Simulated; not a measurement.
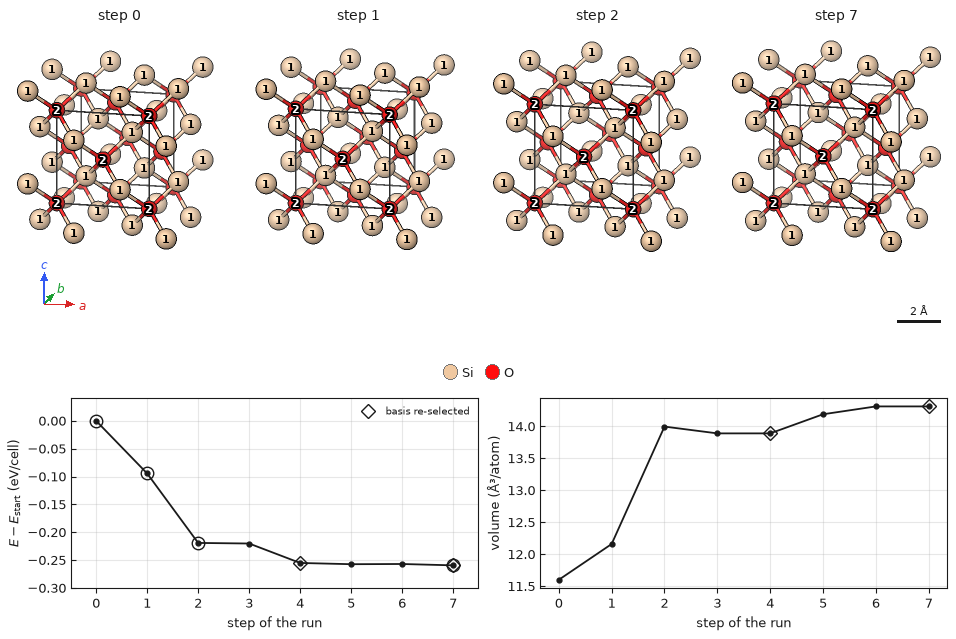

Frames of a relaxation of crystalline SiO (a generated structure, set up in F-43m) (coarse preliminary run), marked on the history of the run. A ball-and-stick model of the conventional cell (4 times the calculation's cell), seen slightly off an axis. Lengths and directions refer to the drawn axes.

These are results of an electronic-structure code, DFT PBE, scalar-relativistic, plane waves, PAW, not measurements.

Input file:
```yaml
crystal:
  lattice:
    - [0.0, 2.26378236, 2.26378236]
    - [2.26378236, 0.0, 2.26378236]
    - [2.26378236, 2.26378236, 0.0]
  atoms:
    - { symbol: Si, position: [0.75, 0.75, 0.75] }
    - { symbol: O, position: [0.0, 0.0, 0.0] }
basis:
  ecutwfc: 420
kpoints:
  mp_grid: { grid: [6, 6, 6] }
hamiltonian:
  xc: pbe
scf:
  occupations: { method: gaussian, width: 0.1 }
  lower_state_search: "off"
output:
  forces: true
  stress: true
  eigenvalues: true
relax:
  adjacent_minimum: "off"
  f_tol: 0.04
  max_steps: 70
  cell: { stress_tol: 0.4 }
```

Run as
```bash
dft run input.yaml --threads 1 --pin off --max-ram 2048MiB --backend cpu --events-out ev --progress --plain --runs-dir out
```

Q: What happens along the run?

A: The atoms keep their places relative to the cell (all moves are under 0.005 Å). Cell: a = b = c 4.528 → 4.856 Å (+7.3 %). Volume +23.4 %. Near-neighbour distances that change, for instance: Si1–O2 1.960 → 2.103 Å. The space group stays F-43m (No. 216). After 5 accepted moves (7 points after the start) the energy has fallen by 0.259 eV per cell of the calculation. All forces vanish by symmetry, so only the cell relaxes. The pressure goes from 14.46 to 0.05 GPa. The SCF was repeated twice at an unchanged geometry on a basis and grid sized afresh for the cell, which shifted the energy by 34.9 meV per cell of the calculation at most. Energy changes below include the shifts from bases selected anew. From step 0 to 1: volume +4.8 %, energy −94.4 meV per cell of the calculation. From step 1 to 2: volume +15.1 %, energy −0.125 eV per cell of the calculation. From step 2 to 7: volume +2.3 %, energy −40.2 meV per cell of the calculation.

Cost: the PBE cell relaxation behind this (2 atoms in its input) took 8.9 s of wall time on one thread of Intel Xeon Platinum 8259CL (Skylake/Cascade Lake), with a peak memory of 0.33 GiB. The host was shared with other jobs. The program was a development build.
